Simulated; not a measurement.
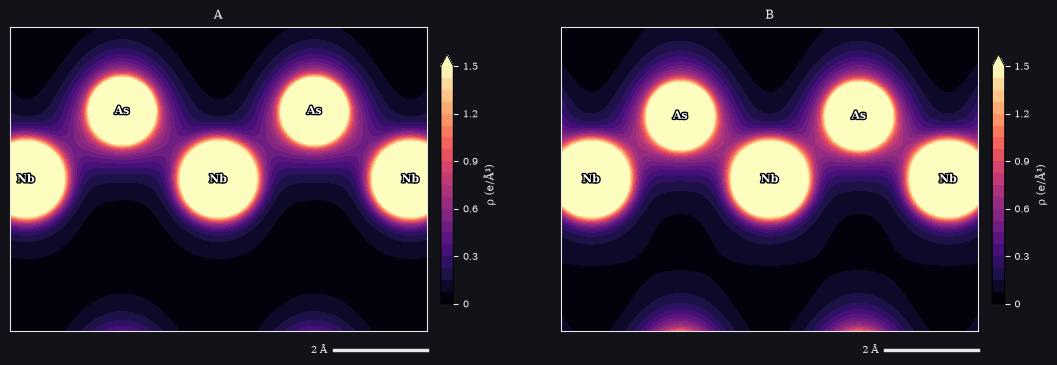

NbAs. The valence pseudo-density of two cells that differ in size, on the (11̄0) plane of each (indices in the axes of the calculation cell), at one length scale and on one colour scale: A has 25.1 Å³ an atom and B 20.0.

Space group F-43m; started from the zinc blende prototype, which need not be the ambient phase; spin-polarised.

Method: DFT r2SCAN, scalar-relativistic, plane waves, PAW.

In a PAW calculation such maps are meaningful between the atoms, not at the nuclei.

The larger cell:

```yaml
crystal:
  lattice:
    - [0.00000, 2.92602, 2.92602]
    - [2.92602, 0.00000, 2.92602]
    - [5.85205, 5.85205, 0.00000]
  atoms:
    - { symbol: Nb, position: [0.00000, 0.00000, 0.00000] }
    - { symbol: As, position: [0.25000, 0.25000, 0.12500] }
    - { symbol: Nb, position: [0.00000, 0.00000, 0.50000] }
    - { symbol: As, position: [0.25000, 0.25000, 0.62500] }
```

The smaller cell: a = 3.841 Å, b = 3.841 Å, c = 7.683 Å, α = 60.00°, β = 60.00°, γ = 60.00°.

What changes from the larger cell to the smaller?

From the larger cell to the smaller, the shortest Nb–As contact goes from 2.53 to 2.35 Å, and the density at its midpoint from 0.51 to 0.66 e/Å³; the pressure goes from −1.4 to 28 GPa; the largest moment (Nb) goes from 0.7 to 0.3 μB.

Time and hardware: of two timed runs behind this (r2SCAN single point; inputs of 4 atoms), the shorter needed 2.2 min of wall time and the longer 2.7 min, on one thread of Arm Neoverse V2 or Intel Xeon Platinum 8375C (Ice Lake). The hosts were shared, so the times are rough. The program was a development build.
